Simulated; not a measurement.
This input was run:

```
crystal:
  lattice:
    - [1.764921, 3.056929, 0.0]
    - [-1.764921, 3.056929, 0.0]
    - [0.0, 0.0, 13.915516]
  atoms:
    - { symbol: W, position: [0.33333, 0.33334, 0.25] }
    - { symbol: W, position: [0.66666, 0.66667, 0.75] }
    - { symbol: Te, position: [0.33333, 0.33334, 0.621] }
    - { symbol: Te, position: [0.66666, 0.66667, 0.121] }
    - { symbol: Te, position: [0.33333, 0.33334, 0.879] }
    - { symbol: Te, position: [0.66667, 0.66667, 0.379] }
  symmetry: { tolerance: 0.0003 }
kpoints:
  mp_grid: { grid: [8, 8, 2], shift: [0, 0, 0] }
  band_path:
    path:
      - [0.0, 0.0, 0.0]
      - [0.5, 0.0, 0.0]
      - [0.66666667, 0.33333333, 0.0]
      - [0.0, 0.0, 0.0]
      - [0.0, 0.0, 0.5]
      - [0.5, 0.0, 0.5]
      - [0.66666667, 0.33333333, 0.5]
      - [0.0, 0.0, 0.5]
      - [0.5, 0.0, 0.5]
      - [0.5, 0.0, 0.0]
      - [0.66666667, 0.33333333, 0.5]
    npoints: 6
magnetization:
  spin_polarized: false
scf:
  occupations: { method: fermi_dirac }
  lower_state_search: "off"
  max_iter: 200
hamiltonian:
  pseudopotentials: { kind: paw }
  xc: r2scan
basis:
  ecutwfc: 500
  fft_grid_basis: typed
output:
  forces: true
  stress: true
  eigenvalues: true
  bader: true
  populations: true
  elf: true
  write_potential: true
  volumetric_format: npy
  dos:
    e_range: [-12, 8]
    de: 0.05
    projected: { site_lists: { Te: [Te], W: [W] } }
checkpoint:
  read: saved_state
```

Predict the main features of the band structure. The path is Γ–M–K–Γ–A–L–H–A–L–M–H.

The bands leave a gap. The gap along this path is 1.01 eV and indirect, from the valence-band top at Γ to the conduction-band bottom between K and Γ; the smallest direct gap is 1.07 eV, at K. The top valence level at Γ is a single band, not degenerate (spin aside). The direct gaps are 2.38 eV at M, 2.55 eV at L and 1.24 eV at H.

The structure was built from a prototype or by substitution, so it need not be a known phase. Spin-orbit coupling is left out, which matters for W and Te.

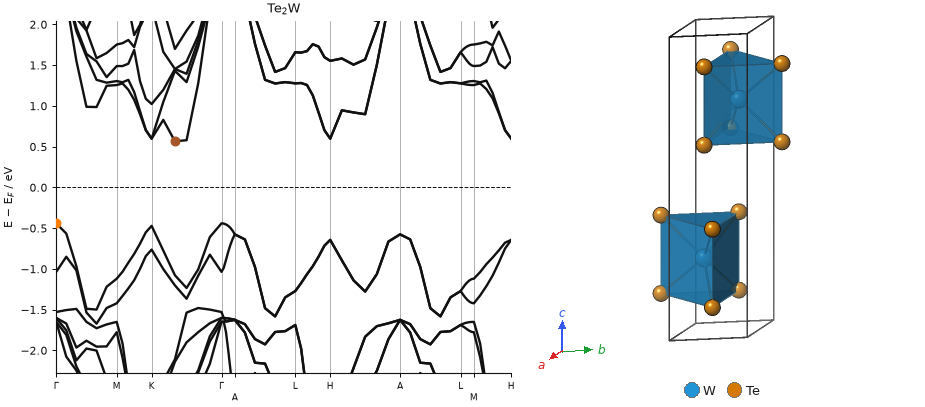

Band structure, beside the structure. Energies are counted from the Fermi level. The path runs straight from each named point to the next. The path has few k points, so lines between them are rough.

The picture comes from a calculation with the program.

Run time: the run behind this (6 atoms in its input) needed 77 s of wall time on one thread (processor not recorded). The program was a development build.
